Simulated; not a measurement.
## RbO₃: one change and its effect

System: RbO₃ (4 atoms in the cell).
Method of the first run: DFT PBE, scalar-relativistic, plane waves, PAW, spin-polarised.

The structure was made by swapping elements on the sites of another compound; it need not be a known phase. Text and figures count atoms from 1; the logs count them from 0 in places.

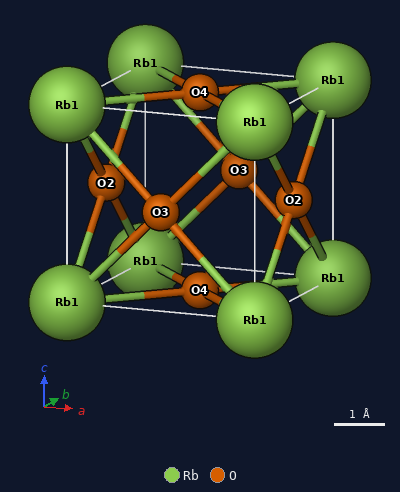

Fig. 1: The starting structure (ball-and-stick view of the cell of the calculation, seen slightly off an axis; atoms are numbered from 1 in the order of the input).

The input, the first run:
```yaml
crystal:
  lattice:
    - [4.1282201407, 0.0, 0.0]
    - [0.0, 4.1282201407, 0.0]
    - [0.0, 0.0, 4.121822071]
  atoms:
    - { symbol: Rb, position: [0.0, 0.0, 0.0] }
    - { symbol: O, position: [0.0, 0.5, 0.5], spin: 1.81 }
    - { symbol: O, position: [0.5, 0.0, 0.5], spin: 1.81 }
    - { symbol: O, position: [0.5, 0.5, 0.0], spin: 1.82 }
basis:
  ecutwfc: 420
kpoints:
  mp_grid: { grid: [12, 12, 12] }
hamiltonian:
  xc: pbe
scf:
  occupations: { method: gaussian, width: 0.1 }
output:
  forces: true
  stress: true
  eigenvalues: true
  populations: true
magnetization:
  spin_polarized: true
relax:
  adjacent_minimum: "off"
  f_tol: 0.01
  max_steps: 80
  cell: { stress_tol: 0.05 }
```

Command:
```bash
dft run input.yaml --threads 1 --pin off --max-ram 2560MiB --backend cpu --events-out ev --progress --plain --runs-dir out
```

Hardware: 1 thread of Arm Neoverse V1, 24 GiB of memory available, shared host.

Output, shortened to warnings, some set-up lines, iterations and results (the first run):
```
Basis set: ecut = 420 eV, 1357 PW (Γ), exchange–correlation on 60×60×60 points (8 copies of the dense FFT grid, shifted against one another)
Symmetry: 16 space group operations
k-points: 196 of 1728
Initial density: superposition of atomic densities (chi_scale 0.1, normalization cell, long waves kept (reshape's long-wave potential 0.00 eV rms))
[...]
SCF iter   1: F=—  HF=-4961.053430 eV  |F-HF|=—  |Δ(HF+E_count)|=         —  Δρ=4.11e-2 (↑3.66e-2 ↓4.11e-2)  dr2=5.44e0  dr2_m=8.98e-2  M=5.000 μB ∫|m|=5.052 μB  β_m=0.30  …
SCF iter   2: F=—  HF=-4960.045557 eV  |F-HF|=—  |Δ(HF+E_count)|=    1.01e0  Δρ=2.80e-2 (↑2.11e-2 ↓2.80e-2)  dr2=2.78e0  dr2_m=6.02e-2  M=5.000 μB ∫|m|=5.048 μB  β_m=0.30  …
SCF iter   3: F=—  HF=-4959.074658 eV  |F-HF|=—  |Δ(HF+E_count)|=   9.71e-1  Δρ=1.84e-2 (↑1.69e-2 ↓1.84e-2)  dr2=8.57e-1  dr2_m=7.94e-2  M=5.000 μB ∫|m|=5.033 μB  β_m=0.30  …
SCF iter   4: F=—  HF=-4958.973338 eV  |F-HF|=—  |Δ(HF+E_count)|=   1.01e-1  Δρ=2.70e-2 (↑1.39e-2 ↓2.70e-2)  dr2=1.05e0  dr2_m=1.31e-1  M=5.000 μB ∫|m|=5.033 μB  β_m=0.30  …
SCF iter   5: F=—  HF=-4958.784546 eV  |F-HF|=—  |Δ(HF+E_count)|=   1.89e-1  Δρ=8.36e-3 (↑8.01e-3 ↓8.36e-3)  dr2=1.44e-1  dr2_m=1.42e-2  M=5.000 μB ∫|m|=5.027 μB  β_m=0.30  …
[... 24 lines ...]
SCF iter   3: F=—  HF=-4958.786404 eV  |F-HF|=—  |Δ(HF+E_count)|=  1.99e-10  Δρ=3.91e-7 (↑1.01e-7 ↓3.91e-7)  dr2=1.41e-10  dr2_m=2.46e-11  M=5.000 μB ∫|m|=5.031 μB  β_m=0.69  …
SCF iter   4: F=—  HF=-4958.786404 eV  |F-HF|=—  |Δ(HF+E_count)|=  5.82e-11  Δρ=1.03e-6 (↑9.86e-8 ↓1.03e-6)  dr2=1.22e-9  dr2_m=1.52e-10  M=5.000 μB ∫|m|=5.031 μB  β_m=0.45  …
SCF iter   5: F=-4958.786404 eV  HF=-4958.786404 eV  |F-HF|=1.82e-12  |Δ(HF+E_count)|=  3.64e-11  Δρ=1.34e-7 (↑4.81e-8 ↓1.34e-7)  dr2=9.33e-12  dr2_m=3.69e-12  M=5.000 μB …
SCF 2 converged in 5 iterations: F = -4958.786404 eV  dr2 = 9.33e-12
relax step   2: F+E_penalty+E_count = -4958.78640430 eV  Δ(F+E_penalty+E_count) = -9.732e-11 eV  max|allowed force component| = 1.425e-29 eV/Å  Δτ_max = 0.0000 Å  P = -0.031 …
basis re-selected at this cell: Δ(F+E_penalty+E_count) = -9.732e-11 eV, ΔP = +0.000 GPa vs the last step (what re-selecting the basis moved, of the pressure what is left beyond the Pulay correction that the steps carried, after the strain that the cell walked since its last selection, with what the …
SCF converged after 5 iterations
Magnetization: 5.0000 μB (16.0000 up, 11.0000 down)
Absolute magnetization: 5.0309 μB (∫|ρ↑−ρ↓|, with the PAW one-centre terms)
Spin contamination: 0.0252 ħ² per cell (⟨S²⟩ above its minimum at these occupations)
Per-site moments (μB) at R_I (Å): [(0.011805996751521015, 1.2031929003681294), (1.6493194514876128, 1.2031929003681294), (1.6493194514876124, 1.2031929003681294), (1.6506968145749439, 1.2031929003681294)]
Free energy (F): -4958.786404 eV
Harris-Foulkes:  -4958.786404 eV  (|F-HF|=1.82e-12)
Internal energy: -4958.773696 eV  (E = F + TS)
E sigma→0 (E₀):  -4958.780050 eV
Entropy (-TS):   -0.012709 eV (-3.177 meV/atom)
Fermi energy:    1.796557 eV
--- Per-component energies (eV) ---
  E_band       = -163.379798
  E_kinetic    = 694.723547
  E_local      = -1485.369408  (includes V_loc(G=0)·N_el)
  E_nonlocal   = 322.760782
  E_hartree    = 426.715142
  E_xc         = -343.985753
  E_vxc        = -408.304175  (∫ρ·V_xc dr)
  E_paw        = -3089.000789  (= ΣΔE_a)
  E_vpaw       = -140.627670  (= ΣTr[D̂ρ^β])
  E_aug_tail   = 0.006813  (compensation charges beyond the density's cutoff)
  E_ewald      = -1484.624030
  E_smearing   = -0.012709  (= −TS)
  E_closure    = 0.000000  (closes the sum)
  Σ components = -4958.786404   (vs F -4958.786404, Δ=0.00e0)
--- Forces (eV/Å), atoms counted from 1 ---
  atom   1  Rb    -0.00000000     0.00000000     0.00000000
  atom   2  O      0.00000000     0.00000000     0.00000000
  atom   3  O      0.00000000    -0.00000000     0.00000000
  atom   4  O      0.00000000     0.00000000     0.00000000
  max |Σ_I F_I| component: 4.44e-29 eV/Å
--- Stress (GPa, compression-positive) ---
       -0.040500       0.000000       0.000000
        0.000000      -0.040500       0.000000
        0.000000       0.000000      -0.011630
  P = ⅓ Tr σ = -0.0309 GPa (-0.309 kbar)
--- Relaxed structure (1 steps of the walk, 1 accepted, 1 SCFs on fresh bases) ---
[...]
```

The input of the second run differs as follows (lines with − go, lines with + come):
```diff
+  mixing: { preconditioner: ldos }
-  populations: true
```

Predict how the results change.

Both reach the same energy, so the change doesn't alter the result. The SCF takes 17 iterations over all geometry steps against 30.

Output, shortened to warnings, some set-up lines, iterations and results (the second run):
```
Basis set: ecut = 420 eV, 1357 PW (Γ), exchange–correlation on 60×60×60 points (8 copies of the dense FFT grid, shifted against one another)
Symmetry: 16 space group operations
k-points: 196 of 1728
Initial density: superposition of atomic densities (chi_scale 0.1, normalization cell, long waves kept (reshape's long-wave potential 0.00 eV rms))
[...]
SCF iter   1: F=—  HF=-4961.053430 eV  |F-HF|=—  |Δ(HF+E_count)|=         —  Δρ=4.11e-2 (↑3.66e-2 ↓4.11e-2)  dr2=5.44e0  dr2_m=8.98e-2  M=5.000 μB ∫|m|=5.052 μB  β_m=0.30  …
SCF iter   2: F=—  HF=-4959.729795 eV  |F-HF|=—  |Δ(HF+E_count)|=    1.32e0  Δρ=2.67e-2 (↑2.15e-2 ↓2.67e-2)  dr2=2.27e0  dr2_m=4.73e-2  M=5.000 μB ∫|m|=5.042 μB  β_m=0.30  …
SCF iter   3: F=—  HF=-4958.782852 eV  |F-HF|=—  |Δ(HF+E_count)|=   9.47e-1  Δρ=1.09e-2 (↑1.09e-2 ↓8.10e-3)  dr2=1.09e-1  dr2_m=2.80e-2  M=5.000 μB ∫|m|=5.026 μB  β_m=0.30  …
SCF iter   4: F=—  HF=-4958.769330 eV  |F-HF|=—  |Δ(HF+E_count)|=   1.35e-2  Δρ=5.65e-3 (↑5.65e-3 ↓4.39e-3)  dr2=4.12e-3  dr2_m=1.50e-2  M=5.000 μB ∫|m|=5.025 μB  β_m=0.30  …
SCF iter   5: F=—  HF=-4958.775716 eV  |F-HF|=—  |Δ(HF+E_count)|=   6.39e-3  Δρ=3.99e-3 (↑3.99e-3 ↓3.76e-3)  dr2=1.03e-3  dr2_m=9.28e-3  M=5.000 μB ∫|m|=5.026 μB  β_m=0.30  …
[... 11 lines ...]
relax step   1: F+E_penalty+E_count = -4958.78640430 eV  Δ(F+E_penalty+E_count) = +0.000e0 eV  max|allowed force component| = 1.178e-29 eV/Å  Δτ_max = 0.0000 Å  P = -0.031 …
SCF iter   1: F=—  HF=-4958.786404 eV  |F-HF|=—  |Δ(HF+E_count)|=         —  Δρ=1.34e-7 (↑5.04e-8 ↓1.34e-7)  dr2=1.40e-11  dr2_m=3.50e-12  M=5.000 μB ∫|m|=5.031 μB  β_m=0.30  …
SCF iter   2: F=-4958.786404 eV  HF=-4958.786404 eV  |F-HF|=9.09e-13  |Δ(HF+E_count)|=   1.93e-7  Δρ=8.19e-8 (↑1.85e-8 ↓8.19e-8)  dr2=6.13e-12  dr2_m=1.05e-12  M=5.000 μB …
SCF 2 converged in 2 iterations: F = -4958.786404 eV  dr2 = 6.13e-12
relax step   2: F+E_penalty+E_count = -4958.78640430 eV  Δ(F+E_penalty+E_count) = -3.638e-12 eV  max|allowed force component| = 1.292e-29 eV/Å  Δτ_max = 0.0000 Å  P = -0.031 …
basis re-selected at this cell: Δ(F+E_penalty+E_count) = -3.638e-12 eV, ΔP = -0.000 GPa vs the last step (what re-selecting the basis moved, of the pressure what is left beyond the Pulay correction that the steps carried, after the strain that the cell walked since its last selection, with what the …
SCF converged after 2 iterations
Magnetization: 5.0000 μB (16.0000 up, 11.0000 down)
Absolute magnetization: 5.0309 μB (∫|ρ↑−ρ↓|, with the PAW one-centre terms)
Spin contamination: 0.0252 ħ² per cell (⟨S²⟩ above its minimum at these occupations)
Per-site moments (μB) at R_I (Å): [(0.011805997008648095, 1.2031929003681294), (1.6493193298869255, 1.2031929003681294), (1.649319329886926, 1.2031929003681294), (1.6506970590530314, 1.2031929003681294)]
Free energy (F): -4958.786404 eV
Harris-Foulkes:  -4958.786404 eV  (|F-HF|=9.09e-13)
Internal energy: -4958.773696 eV  (E = F + TS)
E sigma→0 (E₀):  -4958.780050 eV
Entropy (-TS):   -0.012709 eV (-3.177 meV/atom)
Fermi energy:    1.796556 eV
--- Per-component energies (eV) ---
  E_band       = -163.379819
  E_kinetic    = 694.723555
  E_local      = -1485.369430  (includes V_loc(G=0)·N_el)
  E_nonlocal   = 322.760786
  E_hartree    = 426.715155
  E_xc         = -343.985753
  E_vxc        = -408.304176  (∫ρ·V_xc dr)
  E_paw        = -3089.000792  (= ΣΔE_a)
  E_vpaw       = -140.627673  (= ΣTr[D̂ρ^β])
  E_aug_tail   = 0.006813  (compensation charges beyond the density's cutoff)
  E_ewald      = -1484.624030
  E_smearing   = -0.012709  (= −TS)
  E_closure    = 0.000000  (closes the sum)
  Σ components = -4958.786404   (vs F -4958.786404, Δ=0.00e0)
--- Forces (eV/Å), atoms counted from 1 ---
  atom   1  Rb    -0.00000000     0.00000000     0.00000000
  atom   2  O      0.00000000     0.00000000     0.00000000
  atom   3  O      0.00000000     0.00000000     0.00000000
  atom   4  O      0.00000000    -0.00000000     0.00000000
  max |Σ_I F_I| component: 3.67e-29 eV/Å
--- Stress (GPa, compression-positive) ---
       -0.040501       0.000000       0.000000
        0.000000      -0.040501       0.000000
        0.000000       0.000000      -0.011636
  P = ⅓ Tr σ = -0.0309 GPa (-0.309 kbar)
--- Relaxed structure (1 steps of the walk, 1 accepted, 1 SCFs on fresh bases) ---
[...]
```

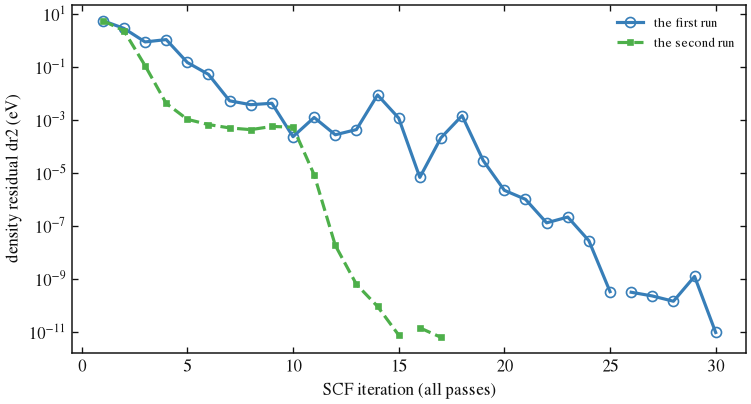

Fig. 2: Convergence of the two runs: density residual dr2 against the SCF iteration. A break in a curve parts two SCF passes. The first run takes 30 iterations in all, and the second run takes 17.

The two runs side by side:

| quantity | the first run | the second run |
| --- | --- | --- |
| outcome | converged | converged |
| free energy per atom (eV) | −1239.6966 | −1239.6966 |
| energy per atom, smearing taken to zero (eV) | −1239.6950 | −1239.6950 |
| gap on the mesh (eV) | 0.00 | 0.00 |
| net moment of the cell (μB) | 5.00 | 5.00 |
| absolute moment of the cell (μB) | 5.03 | 5.03 |
| pressure (GPa) | −0.03 | −0.03 |
| largest force (eV/Å) | 0.000 | 0.000 |
| SCF iterations | 30 | 17 |
| irreducible k-points | 196 | 196 |
| wall time (shared host) | 1.8 min | 84 s |
